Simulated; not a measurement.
```xyz
6
Lattice="0.0000 -3.2288 3.2288 -3.2288 3.2288 0.0000 -6.6000 -6.6000 -6.6000" Properties=species:S:1:pos:R:3 pbc="T T T"
Sn   -6.5924   -6.5924   -6.5924
Sn   -6.5450   -3.3161   -3.3162
Sn   -3.2686   -3.2687   -0.0398
S    -4.9576   -4.9576   -4.9576
S    -4.9101   -1.6813   -1.6814
S    -1.6338   -1.6338    1.5950
```

Space group R3m; started from the zincblende prototype, which need not be the ambient phase; changed on purpose from its base cell (epitaxial 111 strain -0.3%).

The calculation used DFT, HSE06, plane waves, PAW.

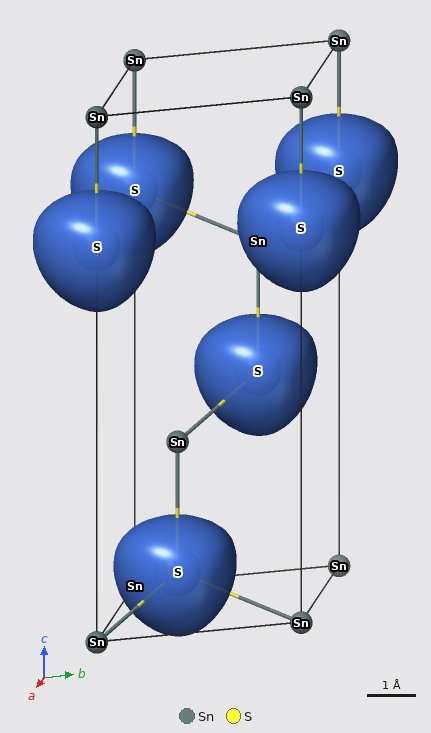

SnS. Isosurface of the electron localisation function at 0.65 (blue), seen slightly off an axis. Only the valence region is drawn (cores and ρ < 0.01 e/Å³ removed). Sticks mark near contacts.

In a PAW calculation such maps are meaningful between the atoms, not at the nuclei.

Q: What do the ELF domains correspond to?

A: At this value the surface marks out three regions wrapped around S (the valence shell of each), counted in one cell of 6 atoms. Any copies at cell faces, edges or corners count once. Profiles from the grid: Sn–S (2.81 Å): the ELF peaks at about 0.85 in the valence shell of S, 0.8 Å from its nucleus, and drops to about 0.25 between the two atoms.

Timing: the HSE06 single point behind this (2 atoms in its input) took 69 s of wall time on 4 threads (processor not recorded). Launch command: `dft run input.yaml --threads 4 --pin off --max-ram 3686MiB --backend cpu --events-out ev --progress --plain --runs-dir out`. The program was a development build.
